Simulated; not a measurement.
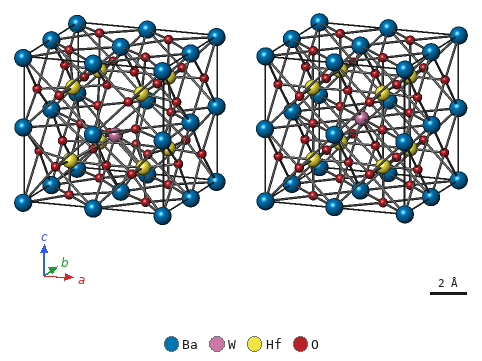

Two geometries of a defect cell of composition Ba₇WHf₈O₂₄ (cell charge +1), drawn at one scale. One is the start of a relaxation, the other its converged end. Style: ball-and-stick. Shown: the cell of the calculation (origin shifted), slightly off an axis.

Level of theory: DFT, PBEsol, PAW, plane waves. Set-up: plane-wave cutoff 420 eV; k-point mesh 1 × 1 × 1; mesh shifted by (0.25, 0.25, 0.25); collinear spin; atoms relaxed in a fixed cell; force threshold 0.03 eV/Å; at most 80 steps.

Which one is relaxed?

The left one is the relaxed one. The largest move is that of the W atom, 1.11 Å along [0 −1 −1]. By element the largest moves are W 1.11 Å, O 0.49 Å, Ba 0.15 Å, Hf 0.13 Å. The cell stays as it was. Among the contacts that change: O–W 2.921 → 4.147 Å, O–W 2.914 → 1.998 Å, O–W 2.910 → 3.765 Å, O–W 2.963 → 2.127 Å. New near contacts form: Hf–W (3.60 → 2.89 Å), Hf–W (3.60 → 2.90 Å). Bond angles that change, for instance: Hf–O–Hf 179.9° → 152.9°, Hf–O–Hf 179.3° → 153.6°, Hf–O–Hf 178.0° → 152.9°. After 26 accepted moves (29 points after the start) the energy has fallen by 4.986 eV per cell of the calculation. The largest force component goes from 0.94 to 0.0079 eV/Å. The line search rejected the trial steps at points 25, 27 of the run, counted from 0. 1 step only repeated the SCF at the same geometry.

Limits of the set-up: the periodic images lie only 8.3 Å apart, so the values are limited by the cell's size; the cell is charged, on a uniform background, and energies carry no finite-size correction.

A run of the PBEsol relaxation behind this (40 atoms in its input) took 22 s of wall time on one NVIDIA GB200 GPU, with 8 threads of Arm Neoverse V2. Launch command: `dft run in.yaml --threads 8 --pin off --max-ram 118750MiB --runs-dir r --events-out ev --progress --plain --backend cuda --devices 0, --max-vram 170GiB`. The host was shared, and the program was a development build.
